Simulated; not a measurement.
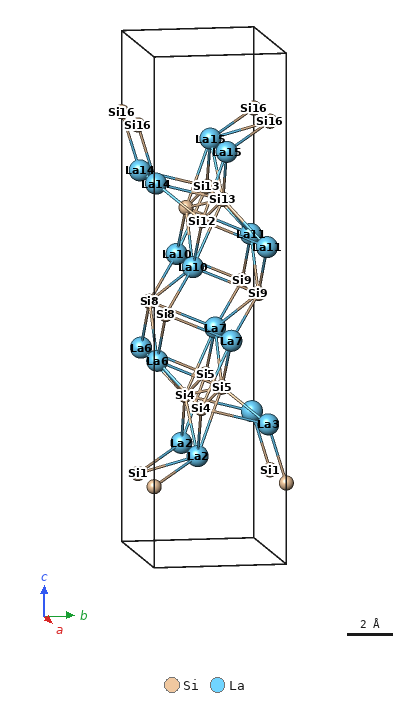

Fig. 1: The structure (ball-and-stick view of the 2 × 1 repeat of the cell, with the vacuum cut short, seen slightly off an axis; atoms are numbered from 1 in the order of the input).

Band-structure calculation of LaSi (part 1 of 2)

The run: band-structure calculation of LaSi (slab, 16 atoms in the cell). Method and program: DFT PBEsol, scalar-relativistic, plane waves, PAW, no spin polarisation.

It belongs to a series of runs on one base structure; here: bands of the relaxed slab. Figures and captions count atoms from 1; the log counts them from 0 in places.

## The program's output
```
La: projections on atomic orbitals take those of the free atom [Kr 4d10] 4f0 5s2 5p6 5d1 6s2, of charge +0.00 (hamiltonian.pseudopotentials.projection_atoms); the dataset's partial waves leave at most 1.9e-5 of an orbital's norm unspanned inside its sphere
scf.n_extra_bands = 78 over 60 filled bands (N_el = 120.0): the run solves 138 bands
Engine: dft, aarch64-unknown-linux-gnu
Pseudopotentials: kind: paw
Pseudopotential: Si, paw, valence charge 4, recommended cutoff 420 eV (normal), Si.paw
Pseudopotential: La, paw, valence charge 11, recommended cutoff 420 eV (normal), La.paw
Functional definition: PBEsol
  exchange = pbesol_x
  correlation = pbesol_c
Crystal: 16 atoms, lattice volume = 764.770 Å³
Basis set: ecut = 420 eV, 14883 PW (Γ), exchange–correlation on 54×90×432 points (8 copies of the dense FFT grid, shifted against one another)
Bands: 138, of which v1, the nominal top of the filled ones, is band 60 counted from 1 (59 counted from 0)
Symmetry: 2 space group operations
k-points: 20 of 54 (time reversal used)
Non-local potential: Si, projectors of the file, l = 0: 2, l = 1: 2, l = 2: 2
Non-local potential: La, projectors of the file, l = 0: 3, l = 1: 2, l = 2: 2, l = 3: 3
PAW form: soft (Blöchl's): semilocal exchange-correlation on the pseudo side does not see the compensation charge
PAW frozen core: Si, regenerated for the run's functional, and the local potential with it (the file was generated under x = pbe(κ = 0.804, μ = 0.2195149727645171), c = pbe(β = 0.06672455060314922))
PAW frozen core: La, regenerated for the run's functional, and the local potential with it (the file was generated under x = pbe(κ = 0.804, μ = 0.2195149727645171), c = pbe(β = 0.06672455060314922))
PAW one-centre angular grid: Si, 110 points (default); XC on 64 Gauss nodes
PAW one-centre angular grid: La, 590 points (default); XC on 64 Gauss nodes
Initial density: superposition of atomic densities (neutral atoms: chi_scale 0, normalization atom), corrected by the library's trained network
Initial wavefunctions: pseudopotential atomic-orbital guess
Functional: x = pbesol(κ = 0.804, μ = 0.12345679012345678), c = pbesol(β = 0.046)
SCF iter   1: F=—  HF=-54267.953690 eV  |F-HF|=—  |Δ(HF+E_count)|=         —  Δρ=3.55e-3  dr2=4.01e-1  ethr=1.77e-3  p=-0.000 e·Å  D=-5.45e-10 V/Å  ΔV_dip=0.00 eV  dr2_dipole=1.57e-7  V_vac-E_F(+/−)=4.41/4.41 eV  ⟨swp⟩=7.4  Hψ=14337  notcnv=0  defer=38
efield: sawtooth ramp at fractional position 0.9800 (placed from the atoms, in the widest stretch of the axis that holds none; the zero of the levels goes with the place), width 0.0400; the density the first Hamiltonian is built on has a dipole p = -0.000 e·Å; the dipole correction subtracts the counter field D = -5.45e-10 V/Å, which shifts the + side's vacuum level by +0.00 eV against the − side's; the planar-averaged density in the ramp window peaks in size at 3.7e-7 e/Å³
preconditioner: auto → LDOS  [metal: Δε(μ)=0.006 eV  Ē_g=11.331 eV  σ=0.100 eV  W_gap=0.03  n_scr=108 (ndim 8)  ℏωp=13.7 eV  f_vac=0.404  D(μ)=13.51/eV (n_scr^D=66)  β→1.0]
SCF iter   2: F=—  HF=-54267.912354 eV  |F-HF|=—  |Δ(HF+E_count)|=   4.13e-2  Δρ=1.58e-3  dr2=4.10e-2  ethr=3.34e-4  p=0.000 e·Å  D=9.37e-6 V/Å  ΔV_dip=-0.00 eV  dr2_dipole=4.10e-10  V_vac-E_F(+/−)=4.36/4.36 eV  ⟨swp⟩=2.4  Hψ=3956  notcnv=0  defer=993
SCF iter   3: F=—  HF=-54267.906297 eV  |F-HF|=—  |Δ(HF+E_count)|=   6.06e-3  Δρ=5.46e-4  dr2=8.29e-3  ethr=3.42e-5  p=0.000 e·Å  D=2.06e-6 V/Å  ΔV_dip=-0.00 eV  dr2_dipole=1.68e-8  V_vac-E_F(+/−)=4.35/4.35 eV  ⟨swp⟩=2.0  Hψ=2592  notcnv=0  defer=993
SCF iter   4: F=—  HF=-54267.905222 eV  |F-HF|=—  |Δ(HF+E_count)|=   1.08e-3  Δρ=1.61e-4  dr2=6.79e-4  ethr=6.91e-6  p=0.000 e·Å  D=2.78e-7 V/Å  ΔV_dip=-0.00 eV  dr2_dipole=7.56e-10  V_vac-E_F(+/−)=4.35/4.35 eV  ⟨swp⟩=2.4  Hψ=2538  notcnv=0  defer=993
SCF iter   5: F=—  HF=-54267.905144 eV  |F-HF|=—  |Δ(HF+E_count)|=   7.75e-5  Δρ=4.74e-5  dr2=4.36e-5  ethr=5.66e-7  p=-0.000 e·Å  D=-6.29e-8 V/Å  ΔV_dip=0.00 eV  dr2_dipole=4.68e-10  V_vac-E_F(+/−)=4.35/4.35 eV  ⟨swp⟩=2.2  Hψ=2266  notcnv=0  defer=993
SCF iter   6: F=—  HF=-54267.905337 eV  |F-HF|=—  |Δ(HF+E_count)|=   1.92e-4  Δρ=1.61e-5  dr2=4.13e-6  ethr=3.63e-8  p=0.000 e·Å  D=3.47e-8 V/Å  ΔV_dip=-0.00 eV  dr2_dipole=7.59e-12  V_vac-E_F(+/−)=4.35/4.35 eV  ⟨swp⟩=2.6  Hψ=3893  notcnv=0  defer=324
SCF iter   7: F=—  HF=-54267.905337 eV  |F-HF|=—  |Δ(HF+E_count)|=   3.26e-7  Δρ=5.74e-6  dr2=4.72e-7  ethr=3.44e-9  p=-0.000 e·Å  D=-3.15e-9 V/Å  ΔV_dip=0.00 eV  dr2_dipole=3.56e-12  V_vac-E_F(+/−)=4.35/4.35 eV  ⟨swp⟩=2.1  Hψ=2293  notcnv=0  defer=324
SCF iter   8: F=-54267.905337 eV  HF=-54267.905337 eV  |F-HF|=3.50e-8  |Δ(HF+E_count)|=   2.96e-8  Δρ=2.06e-6  dr2=8.43e-8  ethr=8.33e-11  p=-0.000 e·Å  D=-2.44e-9 V/Å  ΔV_dip=0.00 eV  dr2_dipole=1.70e-12  V_vac-E_F(+/−)=4.35/4.35 eV  ⟨swp⟩=20.0  Hψ=23859  notcnv=0
SCF 1 converged in 8 iterations: F = -54267.905337 eV  dr2 = 8.43e-8
  greatest PAW one-centre occupation: 0.973 electrons in one spin orbital (limit 2), on the La atom at site 2 (counted from 0), in its partial waves of l = 0
```

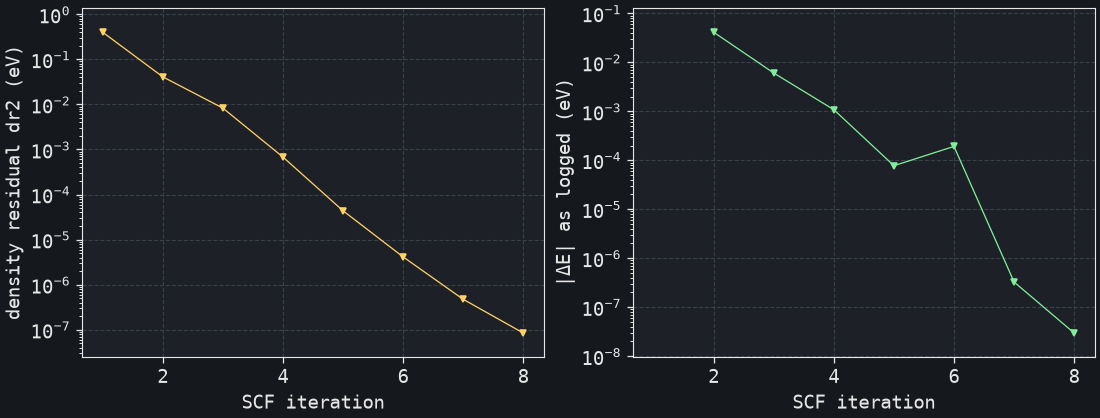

Fig. 2: Convergence of the self-consistent field: density residual dr2 and size of the energy change against the SCF iteration. The residual falls at every step.

```
NSCF: frozen V_eff on 49 k-points
efield: sawtooth ramp at fractional position 0.9800 (kept from the solve that this one continues, or follows in the run), width 0.0400; the density the first Hamiltonian is built on has a dipole p = -0.000 e·Å; the dipole correction subtracts the counter field D = -2.44e-9 V/Å, which shifts the + side's vacuum level by +0.00 eV against the − side's; the planar-averaged density in the ramp window peaks in size at 1.4e-7 e/Å³
SCF converged after 8 iterations
Free energy (F): -54267.905337 eV
Harris-Foulkes:  -54267.905337 eV  (|F-HF|=3.50e-8)
Internal energy: -54267.831421 eV  (E = F + TS)
E sigma→0 (E₀):  -54267.868379 eV
Entropy (-TS):   -0.073916 eV (-4.620 meV/atom)
Fermi energy:    3.703345 eV
Dipole field:    D = -0.000001 V/Å  (p = -0.000004 e·Å, saw-weighted, corrected)
Work function:   Φ+ = 4.3456 eV   Φ− = 4.3456 eV
Levels:          The Fermi level and band energies are counted from a zero that moves with the ramp; work functions are not
--- Per-component energies (eV) ---
  E_band       = -1033.562357
  E_kinetic    = 1860.016234
  E_local      = -72896.340691  (includes V_loc(G=0)·N_el)
  E_nonlocal   = 981.098993
  E_hartree    = 35555.158954
  E_xc         = -1544.642514
  E_vxc        = -1552.712092  (∫ρ·V_xc dr)
  E_paw        = -46617.854077  (= ΣΔE_a)
  E_vpaw       = -535.935082  (= ΣTr[D̂ρ^β])
  E_aug_tail   = 0.000052  (compensation charges beyond the density's cutoff)
  E_efield     = 0.000000  (sawtooth field / dipole correction)
  E_vefield    = 0.000000  (∫n·V_field dr)
  E_ewald      = 28393.123068
  E_core_change = 1.608561  (= ΣΔE_core)
  E_smearing   = -0.073916  (= −TS)
  E_closure    = -0.000000  (closes the sum)
  Σ components = -54267.905337   (vs F -54267.905337, Δ=0.00e0)
--- Forces (eV/Å), atoms counted from 1 ---
  atom   1  Si     0.00000000    -0.00036289     0.00117338
  atom   2  La     0.00000000     0.00145034    -0.00298999
  atom   3  La     0.00000000    -0.00246625     0.00290075
  atom   4  Si     0.00000000     0.00241039    -0.00029729
  atom   5  Si     0.00000000    -0.00292014     0.00264359
  atom   6  La     0.00000000    -0.00116568    -0.00716019
  atom   7  La     0.00000000    -0.00010000    -0.00485212
  atom   8  Si     0.00000000     0.00263824    -0.00443251
  atom   9  Si     0.00000000    -0.00263801     0.00443181
  atom  10  La     0.00000000     0.00009979     0.00485180
  atom  11  La     0.00000000     0.00116607     0.00716082
  atom  12  Si     0.00000000     0.00291999    -0.00264315
  atom  13  Si     0.00000000    -0.00241006     0.00029777
  atom  14  La     0.00000000     0.00246575    -0.00290085
  atom  15  La     0.00000000    -0.00144996     0.00298984
  atom  16  Si     0.00000000     0.00036260    -0.00117322
  max |Σ_I F_I| component: 4.37e-7 eV/Å
--- Band table (eV; the first three rows and the last of 20) ---
  k-point 0: bands = ["-29.3583", "-29.3583", "-28.7258", "-28.7026", "-28.5888", "-28.5672", "-28.4359", "-28.4358", "-13.1675", "-13.1668", "-13.1260", "-13.1258", "-12.9954", "-12.9885", "-12.8950", "-12.7860", "-12.7860", "-12.7649", "-12.6229", "-12.4748", "-12.3497", "-12.3476", "-12.3027", "-12.2311", "-12.1094", "-12.0914", "-12.0708", "-12.0228", "-11.9950", "-11.9641", "-11.9083", "-11.8983", "-6.0386", "-5.7743", "-5.3044", "-2.7857", "-2.7835", "-1.6678", "-1.5286", "-1.2762", "0.1813", "0.7234", "1.1767", "1.3326", "1.3777", "1.4076", "1.6996", "1.7826", "2.1233", "2.2121", "2.3460", "2.4103", "2.6481", "2.9975", "3.2109", "3.4575", "3.5098", "3.9471", "3.9957", "4.1308", "4.1720", "4.2307", "4.2385", "4.2995", "4.3000", "4.3889", "4.6246", "4.6277", "4.6931", "4.7731", "4.8785", "4.9675", "4.9968", "5.0055", "5.0790", "5.1776", "5.2296", "5.2494", "5.2520", "5.2892", "5.3014", "5.3180", "5.3452", "5.3574", "5.3784", "5.3896", "5.4307", "5.4352", "5.5187", "5.5282", "5.5324", "5.5356", "5.5524", "5.5645", "5.7445", "5.7446", "5.7701", "5.8498", "5.8792", "5.8840", "5.9331", "5.9651", "5.9782", "5.9914", "5.9968", "6.0150", "6.0234", "6.0639", "6.1175", "6.1179", "6.1405", "6.1405", "6.1969", "6.2042", "6.2178", "6.2189", "6.2532", "6.2638", "6.2820", "6.2889", "6.3475", "6.3595", "6.3964", "6.4381", "6.4475", "6.4622", "6.4928", "6.4935", "6.5326", "6.5919", "6.6312", "6.6414", "6.6836", "6.7547", "6.7857", "6.8543", "6.8647", "6.8940"]
  k-point 1: bands = ["-29.3579", "-29.3579", "-28.7167", "-28.6946", "-28.5980", "-28.5752", "-28.4364", "-28.4364", "-13.1996", "-13.1967", "-13.1107", "-13.1062", "-13.0286", "-12.9530", "-12.7959", "-12.7837", "-12.7837", "-12.7324", "-12.6833", "-12.4742", "-12.3540", "-12.3305", "-12.2869", "-12.2541", "-12.1542", "-12.0995", "-12.0861", "-12.0324", "-11.9958", "-11.9669", "-11.9164", "-11.9087", "-5.9356", "-5.7047", "-5.3029", "-2.7719", "-2.7707", "-1.6298", "-1.4880", "-1.2758", "0.1747", "0.6691", "1.1660", "1.2788", "1.3288", "1.5683", "1.6917", "1.6954", "2.0673", "2.1669", "2.1907", "2.5416", "2.7708", "2.8606", "3.0098", "3.2574", "3.3697", "3.7066", "3.8095", "4.0896", "4.1819", "4.2554", "4.3023", "4.3314", "4.5067", "4.5288", "4.5652", "4.5770", "4.6613", "4.7469", "4.8409", "4.8895", "5.0229", "5.0898", "5.1248", "5.1587", "5.1678", "5.2310", "5.2541", "5.2625", "5.2688", "5.2871", "5.3362", "5.3432", "5.3525", "5.3945", "5.4498", "5.4716", "5.5180", "5.5254", "5.5361", "5.5915", "5.5950", "5.6477", "5.7355", "5.7566", "5.8218", "5.8459", "5.8493", "5.9411", "5.9614", "5.9735", "5.9865", "5.9928", "6.0141", "6.0216", "6.0640", "6.0908", "6.1106", "6.1413", "6.1724", "6.1886", "6.1977", "6.2097", "6.2163", "6.2232", "6.2434", "6.2597", "6.2907", "6.3228", "6.3679", "6.3785", "6.4185", "6.4272", "6.4381", "6.4883", "6.4926", "6.5204", "6.5272", "6.5974", "6.6597", "6.6798", "6.7150", "6.7298", "6.8287", "6.8439", "6.9037", "6.9497"]
```

Cost: the PBEsol single point behind this (16 atoms in its input) took 6.3 min of wall time on 4 threads of Arm Neoverse V2, with a peak memory of 4.8 GiB. Command: `dft run input.yaml --threads 4 --pin off --max-ram 10240MiB --backend cpu --events-out ev --progress --plain --runs-dir out`. The host was shared, and the program was a development build.
